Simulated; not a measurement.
# Hf: reference runs

How does Hf come out in PBE? The cell is run as given.

All numbers are computed with an electronic-structure code; they aren't measurements. Logs are shortened: lines on timing, memory, paths and dates and some standing lists are left out, and cuts for length are marked.

### Step 1. The sheet as given

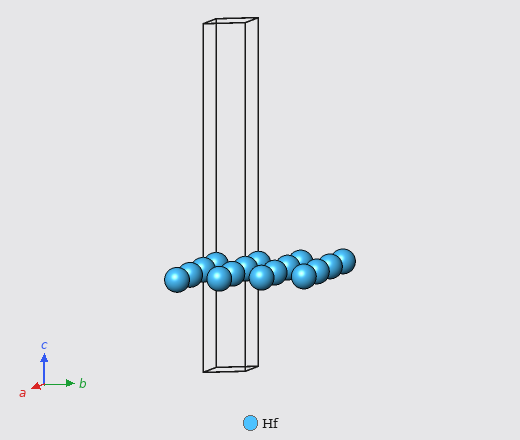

The structure, seen slightly off an axis (hafnium blue).

### Step 2. Single point, PBE

Contents of input.yaml:

```yaml
crystal:
  lattice:
    - [2.93352, 0.0, 0.0]
    - [-1.46676, 2.5405, 0.0]
    - [0.0, 0.0, 23.8]
  atoms:
    - { symbol: Hf, position: [0.0, 0.0, 0.29412] }
kpoints:
  mp_grid: { grid: [10, 10, 1] }
scf:
  occupations: { method: fermi_dirac, width: 0.05 }
hamiltonian:
  xc: pbe
  pseudopotentials: { kind: all_electron, lapw: { basis_error: 0.001 } }
output:
  forces: true
  stress: true
  eigenvalues: true
  populations: true
```

Potentials or basis: all-electron LAPW, scalar-relativistic.

Launch:

```bash
$ dft run input.yaml --threads 2 --pin off --max-ram 8192MiB --backend cpu --events-out ev --progress --plain --runs-dir out
```

What it wrote:

```text
Warning: RAYON_NUM_THREADS=2 ignored (pool sized by the plan → 2); use --threads N
Hf: projections on atomic orbitals take those of the free atom 1s2 2s2 2p6 3s2 3p6 3d10 4s2 4p6 4d10 4f14 5s2 5p6 5d2 6s2, of charge +0.00 (hamiltonian.pseudopotentials.projection_atoms)
LAPW: plane waves up to 8.128 Å⁻¹, error target 1.0e-3 eV per atom; small_component_spin mean_spin; Hf in spheres of 1.467 Å, 36 of its electrons in bands, Dirac shells [] (how accurate: hamiltonian.pseudopotentials.lapw.basis_error, Limitations)
Engine: dft, x86_64-unknown-linux-gnu
Pseudopotentials: kind: all_electron
Pseudopotential: Hf, LAPW, valence charge 36, lapw/all_electron/scalar/gaussian/Hf, Koelling and Harmon's equation, gaussian nucleus
Functional definition: PBE
  parameter kappa = 0.804
  parameter beta = 0.06672455060314922
  exchange = pbe_x(kappa = kappa, mu = beta*pi^2/3)
  correlation = pbe_c(beta = beta)
Crystal: 1 atoms, lattice volume = 177.372 Å³
Basis set: ecut = 251.72772492979618 eV, 1621 PW (Γ), exchange–correlation at level 2
Bands: 22, of which v1, the nominal top of the filled ones, is band 18 counted from 1 (17 counted from 0)
Symmetry: 24 space group operations
Space group: P6/mmm (ITA 191), of the structure as read, at distance tolerance 5.6e-5 Å
k-points: 14 of 100
Non-local potential: Hf, projectors of the file, none
Initial density: superposition of atomic densities (neutral atoms: chi_scale 0, normalization atom)
Initial wavefunctions: plane waves of lowest kinetic energy (no species holds an atomic orbital)
Functional: x = pbe(κ = 0.804, μ = 0.2195149727645171), c = pbe(β = 0.06672455060314922)
iter 1 solved again at ethr=4.86e-3 eV; its pass at ethr=1.00e-1 eV (dr2=1.75e0 eV) is discarded
SCF iter   1: F=—  HF=-410248.599521 eV  |F-HF|=—  |Δ(HF+E_count)|=         —  Δρ=1.78e-2  dr2=1.75e0  ethr=4.86e-3  ⟨swp⟩=2.6  Hψ=1958  notcnv=0
preconditioner: auto → LDOS  [metal: Δε(μ)=0.029 eV  Ē_g=12.340 eV  σ=0.050 eV  W_gap=0.15  n_scr=14 (ndim 8)  ℏωp=11.8 eV  f_vac=0.794  D(μ)=3.93/eV (n_scr^D=14)  β→1.0]
iter 2 solved again at ethr=2.40e-4 eV; its pass at ethr=4.86e-3 eV (dr2=8.63e-2 eV) is discarded
SCF iter   2: F=—  HF=-410248.021314 eV  |F-HF|=—  |Δ(HF+E_count)|=   5.78e-1  Δρ=9.29e-3  dr2=8.63e-2  ethr=2.40e-4  ⟨swp⟩=2.1  Hψ=1695  notcnv=0  defer=2
SCF iter   3: F=—  HF=-410248.231391 eV  |F-HF|=—  |Δ(HF+E_count)|=   2.10e-1  Δρ=2.69e-3  dr2=4.49e-2  ethr=2.40e-4  ⟨swp⟩=3.4  Hψ=1044  notcnv=0  defer=1
SCF iter   4: F=—  HF=-410248.124724 eV  |F-HF|=—  |Δ(HF+E_count)|=   1.07e-1  Δρ=1.92e-3  dr2=3.35e-2  ethr=1.25e-4  ⟨swp⟩=2.1  Hψ=974  notcnv=0
SCF iter   5: F=—  HF=-410248.119574 eV  |F-HF|=—  |Δ(HF+E_count)|=         —  Δρ=6.19e-4  dr2=2.55e-3  ethr=9.31e-5  ⟨swp⟩=3.0  Hψ=997  notcnv=0
the basis was enlarged: its passes take 261.2 KiB over the memory plan, 2 of 2 planned eigensolver slots
SCF iter   6: F=—  HF=-410248.119751 eV  |F-HF|=—  |Δ(HF+E_count)|=   1.78e-4  Δρ=2.16e-4  dr2=6.24e-4  ethr=7.07e-6  ⟨swp⟩=3.0  Hψ=975  notcnv=0
SCF iter   7: F=—  HF=-410248.119738 eV  |F-HF|=—  |Δ(HF+E_count)|=   1.37e-5  Δρ=5.65e-5  dr2=1.61e-5  ethr=1.73e-6  ⟨swp⟩=3.0  Hψ=978  notcnv=0
SCF iter   8: F=—  HF=-410248.119742 eV  |F-HF|=—  |Δ(HF+E_count)|=   4.90e-6  Δρ=1.52e-5  dr2=5.75e-7  ethr=4.48e-8  ⟨swp⟩=3.0  Hψ=973  notcnv=0
SCF iter   9: F=-410248.119745 eV  HF=-410248.119745 eV  |F-HF|=1.18e-7  |Δ(HF+E_count)|=   2.38e-6  Δρ=3.23e-6  dr2=5.68e-8  ethr=1.60e-9  ⟨swp⟩=3.1  Hψ=975  notcnv=0
SCF 1 converged in 9 iterations: F = -410248.119745 eV  dr2 = 5.68e-8
SCF converged after 9 iterations
Free energy (F): -410248.119745 eV
Harris-Foulkes:  -410248.119745 eV  (|F-HF|=1.18e-7)
Internal energy: -410248.093809 eV  (E = F + TS)
E sigma→0 (E₀):  -410248.106777 eV
Entropy (-TS):   -0.025936 eV (-25.936 meV/atom)
Fermi energy:    -1.184384 eV
--- Per-component energies (eV) ---
  E_band       = -2535.016185
  E_kinetic    = 456476.067477
  E_xc         = -8414.045898
  E_electrostatic = -858310.115388  (all electrons and nuclei)
  E_smearing   = -0.025936  (= −TS)
  E_closure    = 0.000000  (closes the sum)
  E_atoms      = -410242.921030  (free atoms, spherical and without spin; not in F)
  Σ components = -410248.119745   (vs F -410248.119745, Δ=0.00e0)
  Basis errors (estimates in eV, not in F): energy 4.5e-4 per atom: plane waves 4.1e-4 (2.5e-4 summed), levels above the bands 6.6e-38, relativity 9.4e-8, radial functions 4.0e-5, core shells 1.2e-6; eigenvalues (radial functions only) 1.3e-6; not estimated: angular momenta, meshes, grids; target (lapw.basis_error) 1.0e-3; muffin-tin radii Hf 1.467 Å
--- Forces (eV/Å), atoms counted from 1 ---
  atom   1  Hf    -0.00000000     0.00000000     0.00000000
  max |Σ_I F_I| component: 7.56e-31 eV/Å
--- Stress (GPa, compression-positive) ---
       -0.235558      -0.000000      -0.000000
        0.000000      -0.235558       0.000000
       -0.000000       0.000000       0.000509
  P = ⅓ Tr σ = -0.1569 GPa (-1.569 kbar)
--- Band table (eV; the first three rows and the last of 14) ---
  k-point 0: bands = ["-202.5477", "-202.5382", "-202.5382", "-202.5165", "-202.5165", "-63.1182", "-31.9287", "-31.1405", "-31.1405", "-13.1100", "-13.0894", "-13.0208", "-13.0208", "-13.0111", "-13.0111", "-12.9474", "-6.7293", "-1.4793", "-0.9367", "0.6097", "0.6097", "2.8501"]
  k-point 1: bands = ["-202.5477", "-202.5382", "-202.5382", "-202.5165", "-202.5165", "-63.1080", "-31.9111", "-31.2659", "-31.1683", "-13.1007", "-13.0854", "-13.0217", "-13.0184", "-13.0168", "-13.0127", "-12.9589", "-6.3075", "-1.2688", "-0.9849", "0.1913", "0.9908", "3.0415"]
  k-point 2: bands = ["-202.5477", "-202.5382", "-202.5382", "-202.5165", "-202.5165", "-63.0812", "-31.8647", "-31.5840", "-31.2404", "-13.0758", "-13.0758", "-13.0348", "-13.0227", "-13.0205", "-13.0061", "-12.9838", "-5.2152", "-1.2165", "-0.9361", "-0.2959", "2.0903", "2.9973"]
  k-point 13: bands = ["-202.5477", "-202.5382", "-202.5382", "-202.5165", "-202.5165", "-62.9987", "-32.0995", "-31.8700", "-31.7213", "-13.0768", "-13.0571", "-13.0486", "-13.0388", "-13.0109", "-12.9962", "-12.9883", "-1.3207", "-1.1833", "-0.7106", "-0.0820", "1.5465", "6.8889"]
--- Löwdin populations: 1 site ---
  site symbol       q [e]
     0     Hf     71.9478
  spilling = 0.000725 (of n_electrons = 72.000000)
```

Run time: 4.5 s. Hardware: 2 threads of Intel Xeon 6975P-C (Granite Rapids), shared host; peak memory 0.44 GiB.

What came out:

```yaml
Free_energy: -410248.1197 eV
Band_gap_on_the_k_mesh: none (metal or under the smearing width)
```

The run has no spin-orbit coupling, so splittings on Hf are missing.
